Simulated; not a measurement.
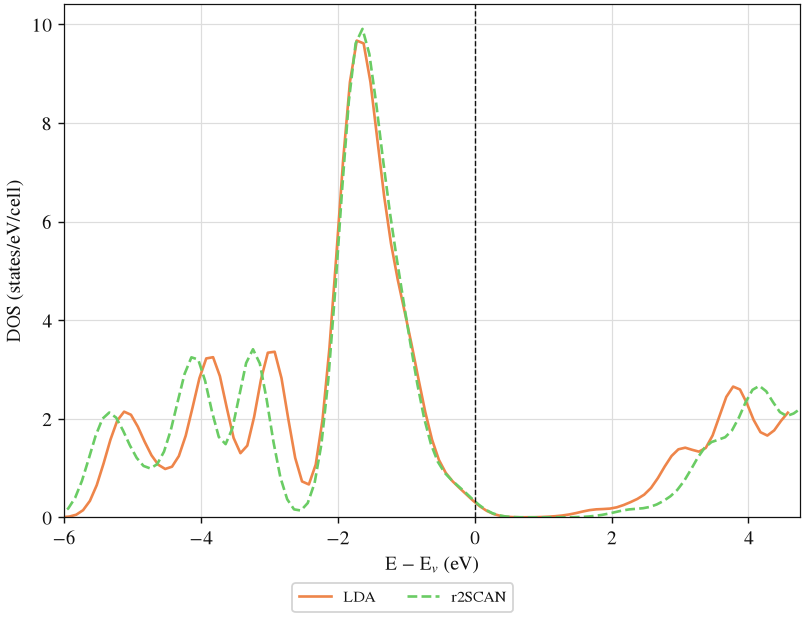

Total densities of states of a single layer of CuI, 2 atoms in the cell, relaxed with r2SCAN, by two methods on the same cell. The DOS curves are built from the levels of the k mesh with Gaussians 0.55 eV wide, which also blur the band edges; ripples of that width can come from the mesh. Each is counted from its own valence-band top.

How do the methods compare?

LDA gives a gap of 1.35 eV and r2SCAN gives a gap of 1.92 eV.

Settings. LDA: built-in PAW set, no spin polarisation, no spin-orbit coupling, 12×12×1 k mesh, 420 eV cutoff, fixed occupations. r2SCAN: built-in PAW set, no spin polarisation, no spin-orbit coupling, 12×12×1 k mesh, 500 eV cutoff, fixed occupations.

Gaps are the smallest over all k points computed. Spin-orbit coupling is left out, which matters for I. The PAW data sets were made with another functional. LDA, GGA and most meta-GGA functionals understate gaps. The sheet was built from a prototype and needn't be a known or stable phase.

Wall-clock times with 2 atoms in the input: LDA single point, 9.1 s; r2SCAN single point, 19 s. They ran on 2 threads of AMD EPYC 7R13 (Zen 3). This isn't a like-for-like benchmark. The hosts were shared, and the program was a development build.
